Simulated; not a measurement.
System: SrTiO₂.

Input

```
crystal:
  lattice:
    - [3.3213756733, 0.0, 0.0]
    - [-1.6606878366, 2.8763957086, 0.0]
    - [0.0, 0.0, 13.1145663812]
  atoms:
    - { symbol: Sr, position: [0.6666666667, 0.3333333333, 0.75] }
    - { symbol: Sr, position: [0.3333333333, 0.6666666667, 0.25] }
    - { symbol: Ti, position: [0.0, 0.0, 0.0], spin: 0.48 }
    - { symbol: Ti, position: [0.0, 0.0, 0.5], spin: 0.48 }
    - { symbol: O, position: [0.3333333333, 0.6666666667, 0.4316826945] }
    - { symbol: O, position: [0.3333333333, 0.6666666667, 0.0683173055] }
    - { symbol: O, position: [0.6666666667, 0.3333333333, 0.5683173055] }
    - { symbol: O, position: [0.6666666667, 0.3333333333, 0.9316826945] }
basis:
  ecutwfc: 420
kpoints:
  mp_grid: { grid: [12, 12, 4] }
hamiltonian:
  xc: pbe
scf:
  occupations: { method: gaussian, width: 0.1 }
output:
  forces: true
  stress: true
  eigenvalues: true
  populations: true
  write_density: true
  write_potential: true
  elf: true
  volumetric_format: npy
magnetization:
  spin_polarized: true
relax:
  adjacent_minimum: "off"
  f_tol: 0.01
  max_steps: 80
  cell: { stress_tol: 0.05 }
```

Launched as:

```sh
dft run input.yaml --threads 1 --pin off --max-ram 2560MiB --backend cpu --events-out ev --progress --plain --runs-dir out
```

Below, planes, directions and counts refer to the conventional cell (a = 3.30 Å, b = 3.30 Å, c = 13.23 Å, α = 90.00°, β = 90.00°, γ = 120.00°).

The fields are those of the run's last geometry, not of the input's.

Space group P6₃/mmc; a structure generated by program, which may or may not match a known phase; spin-polarised.

Method: DFT PBE, scalar-relativistic, plane waves, PAW.

**What will maps of the valence pseudo-density, electron localisation function and spin density show?**

Ti–O (2.11 Å): the density is about 0.48 e/Å³ at the midpoint; the ELF peaks at about 0.85 in the valence shell of O, 0.6 Å from its nucleus, and is about 0.20 at the midpoint: no localised pair shows between them.
Sr–O (2.39 Å): the density is about 0.34 e/Å³ at the midpoint; the ELF peaks at about 0.85 in the valence shell of O, 0.6 Å from its nucleus, and drops to about 0.10 between the two atoms (no localised pair shows between them).
The largest spin moments sit on Ti: +0.5 μB (×2) in one cell of 8 atoms: parallel main moments (a ferromagnetic arrangement) in this solution. The cell of the calculation (8 atoms) carries 1.4 μB of net spin moment.

**Metal or insulator at this level of theory?**

It has no gap at the Fermi level in this calculation; for some compounds with open d or f shells that is a failure of the functional, or of the magnetic order tried, and not a property.

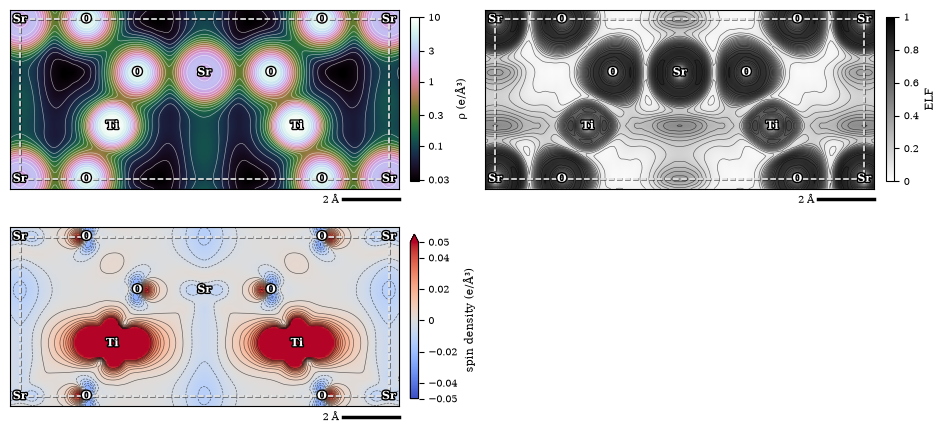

Computed valence pseudo-density, electron localisation function and spin density on the (110) plane of the conventional cell, in this order. 

In a PAW calculation such maps are meaningful between the atoms, not at the nuclei.

Timing: the PBE cell relaxation behind this (8 atoms in its input) took 4.9 min on one thread of Intel Xeon Platinum 8488C (Sapphire Rapids), with a peak memory of 0.79 GiB. The host was shared with other jobs. The program was a development build.
